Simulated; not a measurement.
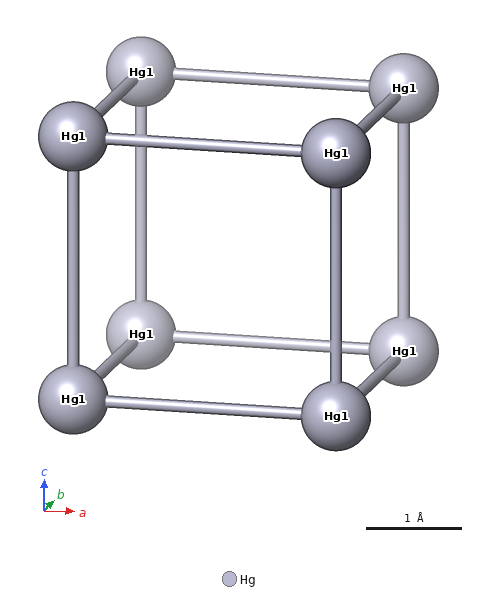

Figure 1. The structure as given in the input (ball-and-stick view of the cell of the calculation, seen slightly off an axis; atoms are numbered from 1 in the order of the input). Near neighbours in the crystal (not all of them lie inside the picture): Hg has 6 Hg at 2.86 Å.

**Two runs on Hg**

System: Hg (Pm-3m, 1 atom in the cell).
Method of the first run: DFT, LDA (PW92), plane waves (420 eV) with PAW, scalar-relativistic, no spin polarisation.

Text and figures count atoms from 1; the logs count them from 0 in places.

### Input, the first run
```yaml
crystal:
  lattice:
    - [2.8552066711, 0.0, 0.0]
    - [0.0, 2.8552066711, 0.0]
    - [0.0, 0.0, 2.8552066711]
  atoms:
    - { symbol: Hg, position: [0.0, 0.0, 0.0] }
hamiltonian:
  xc: lda
  pseudopotentials:
    kind: paw
    paw:
      Hg: "pseudopotentials/Hg.paw"
basis:
  ecutwfc: 420
  fft_grid_basis: typed
kpoints:
  mp_grid: { grid: [18, 18, 18], shift: [0, 0, 0] }
magnetization:
  spin_polarized: false
scf:
  occupations: { method: fermi_dirac, width: 0.1 }
output:
  stress: true
  write_density: true
  write_potential: true
  elf: true
  volumetric_format: npy
```

Hardware: 2 threads of an Arm (aarch64) CPU, shared host.

### Output, shortened to warnings, some set-up lines, iterations and results (the first run)
```
Warning: [file] the record states the generating functional pbe (its physics header spells it `PBE`), which answers neither for hamiltonian.xc's functional nor for the lda family's — results may be inconsistent (PPs are generated against a specific XC)
Basis set: ecut = 420 eV, 461 PW (Γ)
Symmetry: 48 space group operations
k-points: 220 of 5832
Initial density: superposition of atomic densities (neutral atoms: chi_scale 0, normalization atom), corrected by the library's trained network
[...]
SCF iter   1: F=—  HF=-13522.427009 eV  |F-HF|=—  |Δ(HF+E_count)|=         —  Δρ=4.52e-3  dr2=2.85e-3  ethr=1.77e-3  ⟨swp⟩=5.1  Hψ=15685  notcnv=0
SCF iter   2: F=—  HF=-13522.426762 eV  |F-HF|=—  |Δ(HF+E_count)|=   2.47e-4  Δρ=2.26e-3  dr2=5.80e-4  ethr=1.42e-5  ⟨swp⟩=2.4  Hψ=5862  notcnv=0
SCF iter   3: F=—  HF=-13522.426592 eV  |F-HF|=—  |Δ(HF+E_count)|=   1.70e-4  Δρ=3.02e-4  dr2=1.26e-5  ethr=2.90e-6  ⟨swp⟩=2.4  Hψ=4229  notcnv=0
SCF iter   4: F=—  HF=-13522.426588 eV  |F-HF|=—  |Δ(HF+E_count)|=   3.84e-6  Δρ=5.61e-5  dr2=6.58e-7  ethr=6.29e-8  ⟨swp⟩=2.0  Hψ=4318  notcnv=0
SCF iter   5: F=-13522.426588 eV  HF=-13522.426588 eV  |F-HF|=3.17e-10  |Δ(HF+E_count)|=   2.07e-8  Δρ=2.16e-6  dr2=9.26e-10  ethr=3.29e-9  ⟨swp⟩=2.5  Hψ=5088  notcnv=0
SCF iter   6: F=-13522.426588 eV  HF=-13522.426588 eV  |F-HF|=7.28e-12  |Δ(HF+E_count)|=  7.13e-10  Δρ=1.89e-7  dr2=3.62e-12  ethr=4.63e-12  ⟨swp⟩=4.3  Hψ=14976  notcnv=0
SCF 1 converged in 6 iterations: F = -13522.426588 eV  dr2 = 3.62e-12
SCF converged after 6 iterations
Free energy (F): -13522.426588 eV
Harris-Foulkes:  -13522.426588 eV  (|F-HF|=7.28e-12)
Internal energy: -13522.417470 eV  (E = F + TS)
E sigma→0 (E₀):  -13522.422029 eV
Entropy (-TS):   -0.009118 eV (-9.118 meV/atom)
Fermi energy:    14.843547 eV
--- Per-component energies (eV) ---
  E_band       = -393.895781
  E_kinetic    = 605.657330
  E_local      = -2574.844651  (includes V_loc(G=0)·N_el)
  E_nonlocal   = 79.655165
  E_hartree    = 1103.353854
  E_xc         = -219.830202
  E_vxc        = -263.128664  (∫ρ·V_xc dr)
  E_paw        = -9655.121081  (= ΣΔE_a)
  E_vpaw       = -447.943569  (= ΣTr[D̂ρ^β])
  E_aug_tail   = 0.000854  (compensation charges beyond the density's cutoff)
  E_ewald      = -2861.864833
  E_core_change = 0.576093  (= ΣΔE_core)
  E_smearing   = -0.009118  (= −TS)
  E_closure    = 0.000000  (closes the sum)
  Σ components = -13522.426588   (vs F -13522.426588, Δ=0.00e0)
--- Stress (GPa, compression-positive) ---
        2.442076      -0.000000       0.000000
        0.000000       2.442076       0.000000
        0.000000       0.000000       2.442076
  P = ⅓ Tr σ = 2.4421 GPa (24.421 kbar)
```

The input of the second run differs as follows (lines with − go, lines with + come):
```diff
-    - [2.8552066711, 0.0, 0.0]
-    - [0.0, 2.8552066711, 0.0]
-    - [0.0, 0.0, 2.8552066711]
+    - [2.7735842514, 0.0, 0.0]
+    - [0.0, 2.7735842514, 0.0]
+    - [0.0, 0.0, 2.7735842514]
```

What does this change do to the results?

With the same functional and potentials, the second run lies 72.7 meV per atom higher. The pressure goes from 2.44 to 10.32 GPa. The volume per atom goes from 23.28 to 21.34 Å³. The cell is scaled evenly with the atoms at fixed fractional positions, so −ΔP/Δ ln V estimates the bulk modulus midway between the two volumes: about 91 GPa. The number of SCF iterations is the same. The plane waves at Γ go from 461 to 437.

### Output, shortened to warnings, some set-up lines, iterations and results (the second run)
```
Warning: [file] the record states the generating functional pbe (its physics header spells it `PBE`), which answers neither for hamiltonian.xc's functional nor for the lda family's — results may be inconsistent (PPs are generated against a specific XC)
Basis set: ecut = 420 eV, 437 PW (Γ)
Symmetry: 48 space group operations
k-points: 220 of 5832
Initial density: superposition of atomic densities (neutral atoms: chi_scale 0, normalization atom), corrected by the library's trained network
[...]
SCF iter   1: F=—  HF=-13522.354049 eV  |F-HF|=—  |Δ(HF+E_count)|=         —  Δρ=4.69e-3  dr2=2.05e-3  ethr=1.77e-3  ⟨swp⟩=5.0  Hψ=15715  notcnv=0
SCF iter   2: F=—  HF=-13522.354036 eV  |F-HF|=—  |Δ(HF+E_count)|=   1.34e-5  Δρ=2.49e-3  dr2=5.23e-4  ethr=1.02e-5  ⟨swp⟩=2.3  Hψ=5876  notcnv=0
SCF iter   3: F=—  HF=-13522.353934 eV  |F-HF|=—  |Δ(HF+E_count)|=   1.02e-4  Δρ=4.63e-4  dr2=3.76e-5  ethr=2.62e-6  ⟨swp⟩=1.0  Hψ=3072  notcnv=0
SCF iter   4: F=—  HF=-13522.353920 eV  |F-HF|=—  |Δ(HF+E_count)|=   1.36e-5  Δρ=8.00e-5  dr2=8.42e-7  ethr=1.88e-7  ⟨swp⟩=2.1  Hψ=4450  notcnv=0
SCF iter   5: F=-13522.353921 eV  HF=-13522.353921 eV  |F-HF|=7.99e-10  |Δ(HF+E_count)|=   2.00e-7  Δρ=9.69e-6  dr2=1.78e-8  ethr=4.21e-9  ⟨swp⟩=2.4  Hψ=5104  notcnv=0
SCF iter   6: F=-13522.353921 eV  HF=-13522.353921 eV  |F-HF|=1.44e-10  |Δ(HF+E_count)|=   4.83e-9  Δρ=1.23e-6  dr2=2.21e-10  ethr=8.92e-11  ⟨swp⟩=4.3  Hψ=15471  notcnv=0
SCF 1 converged in 6 iterations: F = -13522.353921 eV  dr2 = 2.21e-10
SCF converged after 6 iterations
Free energy (F): -13522.353921 eV
Harris-Foulkes:  -13522.353921 eV  (|F-HF|=1.44e-10)
Internal energy: -13522.344724 eV  (E = F + TS)
E sigma→0 (E₀):  -13522.349322 eV
Entropy (-TS):   -0.009197 eV (-9.197 meV/atom)
Fermi energy:    16.754190 eV
--- Per-component energies (eV) ---
  E_band       = -361.846482
  E_kinetic    = 607.019486
  E_local      = -2438.794568  (includes V_loc(G=0)·N_el)
  E_nonlocal   = 79.342520
  E_hartree    = 1051.169200
  E_xc         = -220.609206
  E_vxc        = -264.148383  (∫ρ·V_xc dr)
  E_paw        = -9654.963855  (= ΣΔE_a)
  E_vpaw       = -447.603855  (= ΣTr[D̂ρ^β])
  E_aug_tail   = 0.000824  (compensation charges beyond the density's cutoff)
  E_ewald      = -2946.085218
  E_core_change = 0.576093  (= ΣΔE_core)
  E_smearing   = -0.009197  (= −TS)
  E_closure    = -0.000000  (closes the sum)
  Σ components = -13522.353921   (vs F -13522.353921, Δ=0.00e0)
--- Stress (GPa, compression-positive) ---
       10.320831       0.000000      -0.000000
        0.000000      10.320831       0.000000
        0.000000       0.000000      10.320831
  P = ⅓ Tr σ = 10.3208 GPa (103.208 kbar)
```

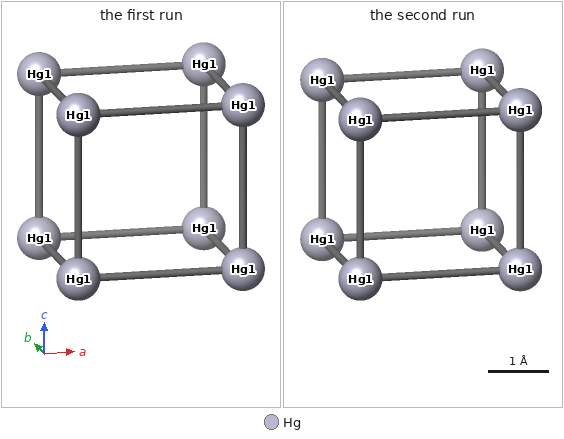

Figure 2. The two input geometries at one scale (ball-and-stick view of the cell of the calculation, seen slightly off an axis). No atom moves by more than 0.005 Å relative to the cell. The volume changes by −8.3 %, with a = b = c 2.855 → 2.774 Å (−2.9 %). Among the contacts that change: Hg1–Hg1 2.855 → 2.774 Å.

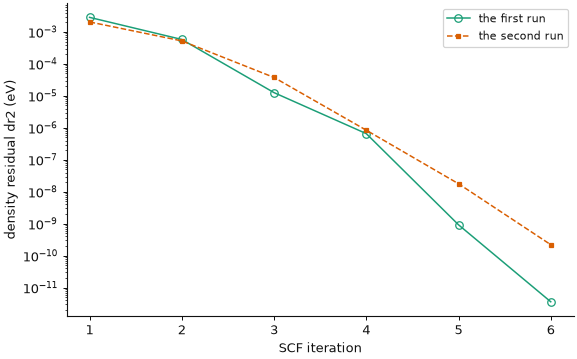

Figure 3. Convergence of the two runs: density residual dr2 against the SCF iteration. The first run takes 6 iterations in all, and the second run takes 6.

### The two runs side by side

| quantity | the first run | the second run |
| --- | --- | --- |
| outcome | converged | converged |
| free energy per atom (eV) | −13522.4266 | −13522.3539 |
| energy per atom, smearing taken to zero (eV) | −13522.4220 | −13522.3493 |
| pressure (GPa) | 2.44 | 10.32 |
| volume per atom (Å³) | 23.28 | 21.34 |
| SCF iterations | 6 | 6 |
| irreducible k-points | 220 | 220 |
| plane waves at Γ | 461 | 437 |
| wall time (shared host) | 2.5 s | 2.4 s |

For both runs: Warnings: the PAW datasets were made with another functional. Spin–orbit coupling is left out, which matters for Hg. For the second run: The cell is under a pressure of 10.3 GPa at this level, so it is not at its volume of zero pressure.
